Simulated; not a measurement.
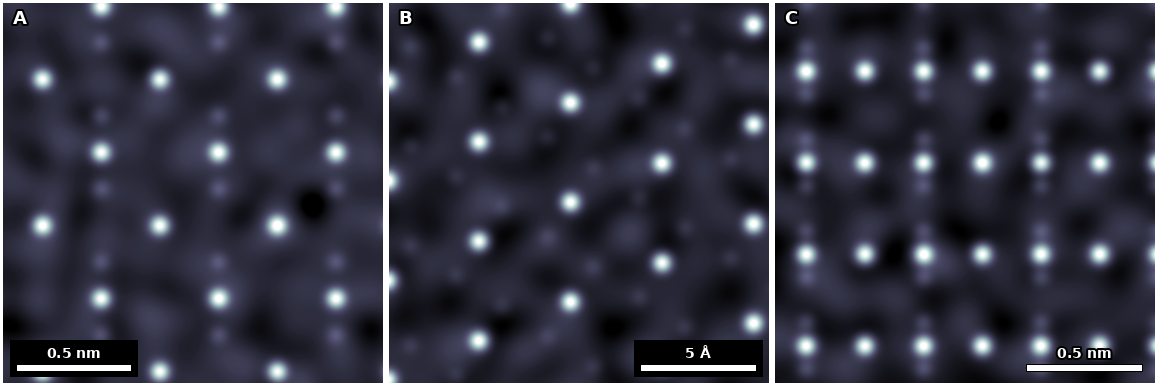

Three views of ThAs (P4_2/mmc, No. 131) along different zone axes. Simulation: incoherent imaging, intensity Z^1.7 per atom, probe width 0.67 Å, thin sample. The probe carries 25 % of its weight in a tail 2.5 times as wide. The display is stretched by a gamma of 0.8; percentages refer to the linear signal. The speckle of an amorphous layer was added. Model: the input geometry of an electronic-structure calculation (not necessarily at equilibrium); the starting structure was generated, so it need not be a known form of this composition.

```
CELL_PARAMETERS angstrom
5.18141 0.00000 0.00000
0.00000 5.18141 0.00000
0.00000 0.00000 6.45087
ATOMIC_POSITIONS crystal
Th 0.00000 0.50000 0.00000
Th 0.50000 0.00000 0.50000
As 0.00000 0.00000 0.25000
As 0.00000 0.00000 0.75000
```

> Match the panels to the zone axes [100], [101] and [111].

A is [100]: projected cell 5.18 × 6.45 Å, 90°, plane group p2mm. B is [111]: projected cell 4.39 × 4.39 Å, 113°, plane group c2mm. C is [101]: projected cell 4.04 × 5.18 Å, 90°, plane group p2mm.

Time and hardware: a run of the PBE single point behind this (4 atoms in its input) took 1.9 s of wall time on 2 threads of AMD EPYC 9R45 (Zen 5). The host was shared, so the time is rough. The program was a development build.
